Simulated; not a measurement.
**Band-structure calculation of Rh**

System: Rh (Im-3m, 1 atom in the cell).
Method: DFT, PBE, PAW with the program's default frozen-core files, scalar-relativistic, no spin polarisation.

Its volume is 0.85 times that of the source entry. It belongs to a series of runs on one base structure; here: volume scaled by 0.85, PAW files. Figures and captions count atoms from 1; the log counts them from 0 in places.

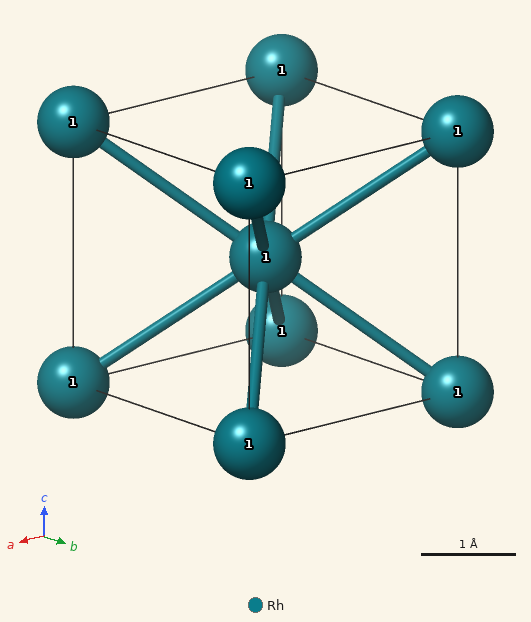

*The structure (ball-and-stick view of the cell 2 times as large as that of the calculation, set on its symmetry axes, seen at an oblique angle; atoms are numbered from 1 in the order of the input). An atom can appear more than once, as a periodic image.*

Input file:
```yaml
crystal:
  lattice:
    - [-1.4549357995, 1.4549357995, 1.4549357995]
    - [1.4549357995, -1.4549357995, 1.4549357995]
    - [1.4549357995, 1.4549357995, -1.4549357995]
  atoms:
    - { symbol: Rh, position: [0.0, 0.0, 0.0] }
kpoints:
  mp_grid: { grid: [17, 17, 17] }
  band_path:
    path:
      - [0.0, 0.0, 0.0]
      - [0.5, -0.5, 0.5]
      - [0.0, 0.0, 0.5]
      - [0.0, 0.0, 0.0]
      - [0.25, 0.25, 0.25]
      - [0.5, -0.5, 0.5]
      - [0.25, 0.25, 0.25]
      - [0.0, 0.0, 0.5]
    npoints: 8
scf:
  occupations: { method: fermi_dirac, width: 0.1 }
hamiltonian:
  xc: pbe
  pseudopotentials: { kind: paw }
output:
  forces: true
  stress: true
  eigenvalues: true
  populations: true
  dos: { projected: true, de: 0.2, e_range: [-14, 8] }
  write_density: true
  write_potential: true
  elf: true
  volumetric_format: npy
```

Launch command:
```bash
dft run input.yaml --threads 1 --pin off --max-ram 2048MiB --backend cpu --events-out ev --progress --plain --runs-dir out
```

Log:
```
Engine: dft, x86_64-unknown-linux-gnu
Pseudopotentials: kind: paw
Pseudopotential: Rh, paw, valence charge 17, recommended cutoff 420 eV (normal), Rh.paw
Functional definition: PBE
  parameter kappa = 0.804
  parameter beta = 0.06672455060314922
  exchange = pbe_x(kappa = kappa, mu = beta*pi^2/3)
  correlation = pbe_c(beta = beta)
Crystal: 1 atoms, lattice volume = 12.319 Å³
Basis set: ecut = 420 eV, 225 PW (Γ), exchange–correlation on 36×36×36 points (8 copies of the dense FFT grid, shifted against one another)
Bands: 13, of which v1, the nominal top of the filled ones, is band 9 counted from 1 (8 counted from 0)
Symmetry: 48 space group operations
Space group: Im-3m (ITA 229), of the structure as read, at distance tolerance 2.3e-5 Å
k-points: 165 of 4913
Non-local potential: Rh, projectors of the file, l = 0: 3, l = 1: 2, l = 2: 2, l = 3: 1
PAW form: soft (Blöchl's): semilocal exchange-correlation on the pseudo side does not see the compensation charge
PAW one-centre angular grid: Rh, 590 points (default); XC on 64 Gauss nodes
Initial density: superposition of atomic densities (neutral atoms: chi_scale 0, normalization atom), corrected by the library's trained network
Initial wavefunctions: pseudopotential atomic-orbital guess
Functional: x = pbe(κ = 0.804, μ = 0.2195149727645171), c = pbe(β = 0.06672455060314922)
SCF iter   1: F=—  HF=-6402.249080 eV  |F-HF|=—  |Δ(HF+E_count)|=         —  Δρ=3.65e-3  dr2=4.26e-4  ethr=1.77e-3  ⟨swp⟩=5.1  Hψ=11865  notcnv=0
preconditioner: auto → none  [metal: Δε(μ)=0.022 eV  Ē_g=15.259 eV  σ=0.100 eV  W_gap=0.05  n_scr=0 (ndim 8)  ℏωp=31.7 eV  f_vac=0.000  D(μ)=1.81/eV (n_scr^D=18)]
SCF iter   2: F=—  HF=-6402.249432 eV  |F-HF|=—  |Δ(HF+E_count)|=   3.51e-4  Δρ=1.85e-3  dr2=8.29e-5  ethr=2.50e-6  ⟨swp⟩=2.1  Hψ=4440  notcnv=0
SCF iter   3: F=—  HF=-6402.249542 eV  |F-HF|=—  |Δ(HF+E_count)|=   1.10e-4  Δρ=8.76e-4  dr2=1.76e-5  ethr=4.88e-7  ⟨swp⟩=2.6  Hψ=3253  notcnv=0
SCF iter   4: F=—  HF=-6402.249577 eV  |F-HF|=—  |Δ(HF+E_count)|=   3.54e-5  Δρ=3.97e-5  dr2=1.01e-7  ethr=1.03e-7  ⟨swp⟩=2.0  Hψ=2852  notcnv=0
iter 5 did not close the SCF: its close was put off for the readings that it lacked (scf_convergence_deferred on its scf_iter line)
SCF iter   5: F=-6402.249577 eV  HF=-6402.249577 eV  |F-HF|=2.36e-10  |Δ(HF+E_count)|=   1.23e-8  Δρ=1.15e-5  dr2=3.99e-9  ethr=5.95e-10  ⟨swp⟩=2.6  Hψ=3099  notcnv=0
SCF iter   6: F=-6402.249577 eV  HF=-6402.249577 eV  |F-HF|=5.09e-11  |Δ(HF+E_count)|=  4.44e-10  Δρ=1.00e-6  dr2=7.24e-11  ethr=2.35e-11  ⟨swp⟩=4.3  Hψ=10192  notcnv=0
SCF 1 converged in 6 iterations: F = -6402.249577 eV  dr2 = 7.24e-11
  greatest PAW one-centre occupation: 1.000 electrons in one spin orbital (limit 2), on the Rh atom at site 0 (counted from 0), in its partial waves of l = 0
NSCF: frozen V_eff on 57 k-points
SCF converged after 6 iterations
Free energy (F): -6402.249577 eV
Harris-Foulkes:  -6402.249577 eV  (|F-HF|=5.09e-11)
Internal energy: -6402.191359 eV  (E = F + TS)
E sigma→0 (E₀):  -6402.220468 eV
Entropy (-TS):   -0.058218 eV (-58.218 meV/atom)
Fermi energy:    25.520938 eV
--- Per-component energies (eV) ---
  E_band       = -33.480489
  E_kinetic    = 579.167738
  E_local      = -1432.260361  (includes V_loc(G=0)·N_el)
  E_nonlocal   = 356.392491
  E_hartree    = 508.283951
  E_xc         = -223.620283
  E_vxc        = -280.928141  (∫ρ·V_xc dr)
  E_paw        = -3587.865519  (= ΣΔE_a)
  E_vpaw       = -272.421381  (= ΣTr[D̂ρ^β])
  E_aug_tail   = 0.000886  (compensation charges beyond the density's cutoff)
  E_ewald      = -2602.290263
  E_smearing   = -0.058218  (= −TS)
  E_closure    = 0.000000  (closes the sum)
  Σ components = -6402.249577   (vs F -6402.249577, Δ=0.00e0)
--- Forces (eV/Å), atoms counted from 1 ---
  atom   1  Rh     0.00000000    -0.00000000     0.00000000
  max |Σ_I F_I| component: 8.63e-32 eV/Å
--- Stress (GPa, compression-positive) ---
       56.797067      -0.000000      -0.000000
        0.000000      56.797067      -0.000000
        0.000000      -0.000000      56.797067
  P = ⅓ Tr σ = 56.7971 GPa (567.971 kbar)
--- Band table (eV; the first three rows and the last of 165) ---
  k-point 0: bands = ["-53.3446", "-20.6443", "-20.6443", "-20.6443", "16.9571", "22.0051", "22.0051", "22.0051", "24.9272", "24.9272", "43.8167", "43.8167", "43.8167"]
  k-point 1: bands = ["-53.3380", "-20.6827", "-20.6567", "-20.6444", "17.1219", "21.9320", "22.0031", "22.1449", "24.8308", "24.9320", "43.9026", "43.9811", "44.0623"]
  k-point 2: bands = ["-53.3190", "-20.7920", "-20.6920", "-20.6447", "17.5882", "21.7280", "21.9897", "22.5566", "24.6131", "24.9494", "44.0617", "44.3031", "44.7782"]
  k-point 164: bands = ["-53.0068", "-21.4106", "-21.4041", "-21.4041", "18.4625", "18.4871", "26.7265", "26.7265", "26.8218", "35.3716", "35.9224", "35.9224", "46.5408"]
--- Löwdin populations: 1 site ---
  site symbol       q [e]
     0     Rh     16.9008
  spilling = 0.005833 (of n_electrons = 17.000000)
```

File dos.tsv:
```
# E-E_F[eV]	g_bin_mean(E)[states/eV]	N(E)
# format = dft-dos/2
# fermi_ev = 25.520938
# fermi_mp_grid = 17 17 17
# fermi_mp_shift = 0 0 0
# tetrahedron_fermi_ev = 25.497504
# g_bin_mean(E): the states in a bin one row spacing wide, centred on E, divided by that spacing. States that the method places at a single energy (under output.dos.method: tetrahedron, those of a tetrahedron whose four corners have one energy) are counted whole in the row whose bin holds that energy (on the edge of two bins, in the lower row). The sum of g_bin_mean over a run of rows, times the row spacing, is the number of states from half a spacing under the first of them to half a spacing over the last (a plain sum, not the trapezoid rule).
-14.000000	0.000000e0	8.000000e0
-13.800000	0.000000e0	8.000000e0
-13.600000	0.000000e0	8.000000e0
-13.400000	0.000000e0	8.000000e0
-13.200000	0.000000e0	8.000000e0
-13.000000	0.000000e0	8.000000e0
-12.800000	0.000000e0	8.000000e0
-12.600000	0.000000e0	8.000000e0
-12.400000	0.000000e0	8.000000e0
-12.200000	0.000000e0	8.000000e0
-12.000000	0.000000e0	8.000000e0
-11.800000	0.000000e0	8.000000e0
-11.600000	0.000000e0	8.000000e0
-11.400000	0.000000e0	8.000000e0
-11.200000	0.000000e0	8.000000e0
-11.000000	0.000000e0	8.000000e0
-10.800000	0.000000e0	8.000000e0
-10.600000	0.000000e0	8.000000e0
-10.400000	0.000000e0	8.000000e0
-10.200000	0.000000e0	8.000000e0
-10.000000	0.000000e0	8.000000e0
-9.800000	0.000000e0	8.000000e0
-9.600000	0.000000e0	8.000000e0
-9.400000	0.000000e0	8.000000e0
-9.200000	0.000000e0	8.000000e0
-9.000000	0.000000e0	8.000000e0
-8.800000	0.000000e0	8.000000e0
-8.600000	3.943351e-4	8.000000e0
-8.400000	1.742828e-2	8.001334e0
-8.200000	3.152413e-2	8.006353e0
-8.000000	4.334573e-2	8.013983e0
-7.800000	5.295556e-2	8.023558e0
-7.600000	6.493681e-2	8.035339e0
-7.400000	7.616041e-2	8.049422e0
-7.200000	9.016414e-2	8.065960e0
-7.000000	1.612030e-1	8.088089e0
-6.800000	4.593595e-1	8.145840e0
-6.600000	7.591974e-1	8.267591e0
-6.400000	1.095908e0	8.455481e0
-6.200000	1.265159e0	8.692554e0
-6.000000	1.531619e0	8.967481e0
-5.800000	1.807406e0	9.301184e0
-5.600000	1.672497e0	9.682959e0
-5.400000	1.168288e0	9.948262e0
-5.200000	1.551457e0	1.021357e1
-5.000000	1.695083e0	1.053098e1
-4.800000	2.061966e0	1.089770e1
-4.600000	1.667907e0	1.130518e1
-4.400000	1.171468e0	1.158017e1
-4.200000	8.877355e-1	1.178149e1
-4.000000	7.637120e-1	1.194357e1
-3.800000	9.699416e-1	1.210750e1
-3.600000	1.833013e0	1.237059e1
-3.400000	1.807035e0	1.278131e1
-3.200000	1.105624e0	1.306576e1
-3.000000	8.056312e-1	1.324759e1
-2.800000	6.941706e-1	1.339344e1
-2.600000	6.467953e-1	1.352776e1
-2.400000	6.110095e-1	1.365422e1
-2.200000	6.156937e-1	1.377427e1
-2.000000	6.914350e-1	1.390370e1
-1.800000	8.483784e-1	1.405464e1
-1.600000	1.201188e0	1.426297e1
-1.400000	1.315709e0	1.451376e1
-1.200000	1.525460e0	1.479260e1
-1.000000	1.696268e0	1.512005e1
-0.800000	1.723534e0	1.546702e1
-0.600000	1.912103e0	1.581813e1
-0.400000	1.830988e0	1.621241e1
-0.200000	1.832093e0	1.655824e1
0.000000	2.242900e0	1.704832e1
0.200000	1.243877e0	1.733228e1
0.400000	1.056246e0	1.755784e1
0.600000	9.621419e-1	1.776108e1
0.800000	8.300692e-1	1.793842e1
1.000000	8.077997e-1	1.809975e1
1.200000	8.298236e-1	1.826046e1
1.400000	6.167802e-1	1.841714e1
1.600000	3.974529e-1	1.851366e1
1.800000	2.526825e-1	1.857835e1
2.000000	2.074041e-1	1.862106e1
2.200000	2.176620e-1	1.866355e1
2.400000	2.201290e-1	1.870766e1
2.600000	2.184216e-1	1.875145e1
2.800000	2.175234e-1	1.879504e1
3.000000	2.185758e-1	1.883857e1
3.200000	2.200775e-1	1.888248e1
3.400000	2.202105e-1	1.892653e1
3.600000	2.202876e-1	1.897050e1
3.800000	2.187657e-1	1.901454e1
4.000000	2.170425e-1	1.905809e1
4.200000	2.167615e-1	1.910143e1
4.400000	2.164621e-1	1.914478e1
4.600000	2.152470e-1	1.918797e1
4.800000	2.132822e-1	1.923084e1
5.000000	2.109569e-1	1.927325e1
5.200000	2.077413e-1	1.931522e1
5.400000	2.044037e-1	1.935634e1
5.600000	2.020867e-1	1.939701e1
5.800000	1.992175e-1	1.943715e1
6.000000	1.955467e-1	1.947666e1
6.200000	1.907201e-1	1.951530e1
6.400000	1.864545e-1	1.955297e1
6.600000	1.822739e-1	1.958996e1
6.800000	1.771054e-1	1.962581e1
7.000000	1.721969e-1	1.966077e1
7.200000	1.664728e-1	1.969465e1
7.400000	1.600468e-1	1.972733e1
7.600000	1.530487e-1	1.975864e1
7.800000	1.480204e-1	1.978885e1
8.000000	1.404485e-1	1.981757e1
```

File populations.tsv:
```
# site	symbol	l	j	q
# orbitals = lowdin
# n_electrons = 17.000000
# spilling = 0.005833
0	Rh	0_4S	-	1.983978
0	Rh	0_5S	-	0.727854
0	Rh	1_4P	-	5.991652
0	Rh	2_4D	-	8.197358
```

File rho_z.tsv:
```
# z_ang	rho[e/angstrom^3]
# format = dft-planar-average/11
# lattice	-1.454935800	1.454935800	1.454935800
# lattice	1.454935800	-1.454935800	1.454935800
# lattice	1.454935800	1.454935800	-1.454935800
# sites	1
# site	45	0.000000000	0.000000000	0.000000000
0.000000	2.645714e0
0.140001	2.547355e0
0.280003	2.272329e0
0.420004	1.877404e0
0.560005	1.442627e0
0.700006	1.045011e0
0.840008	7.355158e-1
0.980009	5.352268e-1
1.120010	4.363612e-1
1.260011	4.093862e-1
1.400013	4.363612e-1
1.540014	5.352268e-1
1.680015	7.355158e-1
1.820016	1.045011e0
1.960018	1.442627e0
2.100019	1.877404e0
2.240020	2.272329e0
2.380021	2.547355e0
```

File v_z.tsv:
```
# z_ang	v_es[eV]	v_tot[eV]
# format = dft-planar-average/11
# xc	pbe
# density_cutoff_ev	1680
# datasets	Rh=:simpson_from_first_knot:soft
# lattice	-1.454935800	1.454935800	1.454935800
# lattice	1.454935800	-1.454935800	1.454935800
# lattice	1.454935800	1.454935800	-1.454935800
# sites	1
# site	45	0.000000000	0.000000000	0.000000000
0.000000	-2.158689e0	-1.940199e1
0.140001	-1.457218e0	-1.854273e1
0.280003	5.888904e-1	-1.603616e1
0.420004	3.804910e0	-1.210374e1
0.560005	7.883778e0	-7.130651e0
0.700006	1.236130e1	-1.681120e0
0.840008	1.663022e1	3.520392e0
0.980009	2.005657e1	7.733774e0
1.120010	2.217556e1	1.040016e1
1.260011	2.286684e1	1.129290e1
1.400013	2.217556e1	1.040016e1
1.540014	2.005657e1	7.733774e0
1.680015	1.663022e1	3.520392e0
1.820016	1.236130e1	-1.681120e0
1.960018	7.883778e0	-7.130651e0
2.100019	3.804910e0	-1.210374e1
2.240020	5.888904e-1	-1.603616e1
2.380021	-1.457218e0	-1.854273e1
```

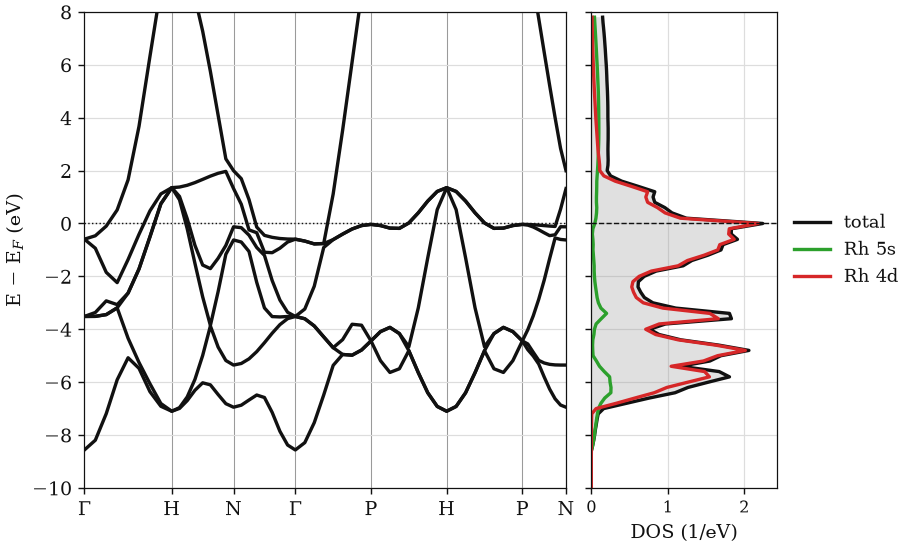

*Band structure along Γ–H–N–Γ–P–H–P–N and density of states (projected on Löwdin-orthogonalised atomic shells), with energies from the Fermi level.*

Bands cross the Fermi level: a metal at this level of theory.

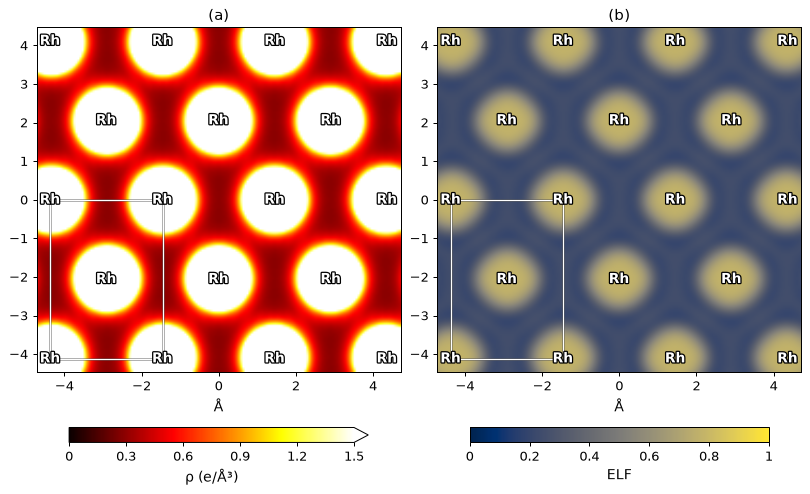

*(a) valence pseudo-density; (b) ELF on the (101) plane of the conventional cell.*

Atoms in the plane: Rh. Rh–Rh (2.52 Å): ρ at the midpoint is about 0.5 e/Å³; the ELF is about 0.25 at the midpoint; no localised pair between them. Away from the nuclei the density in this plane falls to 0.29 e/Å³ at its lowest. The strong features right at Rh lie inside the PAW spheres (semicore, d or f shells) and say nothing about bonding. In a PAW calculation such maps are meaningful between the atoms, not at the nuclei.

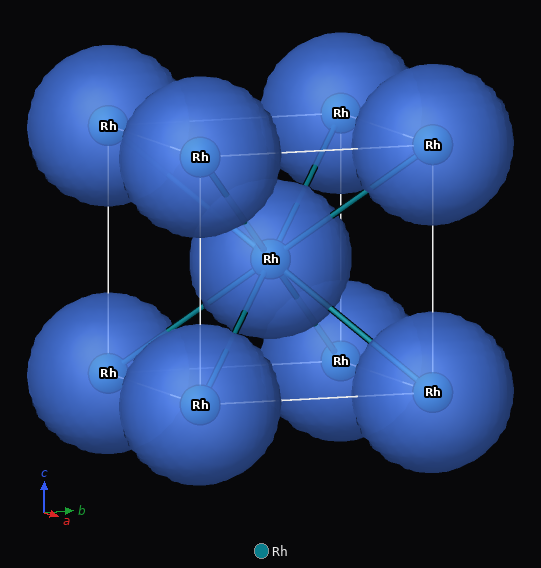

*Isosurface of the valence electron density at 1 e/Å³ (blue), seen slightly off an axis. Sticks mark near contacts. The outline is the cell set on symmetry axes.*

At this value the density breaks into separate islands; it holds about 75 % of the electrons treated as valence (semicore included). It is pinched off along the Rh–Rh (2.52 Å) contacts. On the grid the lowest density along these lines, outside the cores, is 0.48 e/Å³ (Rh–Rh, 2.52 Å).

Results in brief:

- outcome: converged
- space group (tolerance 0.01 Å): Im-3m (229)
- electrons treated: 17
- free energy: −6402.2496 eV
- Fermi energy: 25.521 eV
- pressure: 56.80 GPa
- electronic character: metal
- largest force (length of the vector): under 0.001 eV/Å
- hardware: 1 thread of Intel Xeon @ 2.50GHz (Skylake/Cascade Lake), 32 GiB of memory available, shared host
- wall time: 3 s
- peak memory: 0.34 GiB

Remarks:

The cell is under a pressure of 57 GPa at this level, so it is not at its volume of zero pressure.
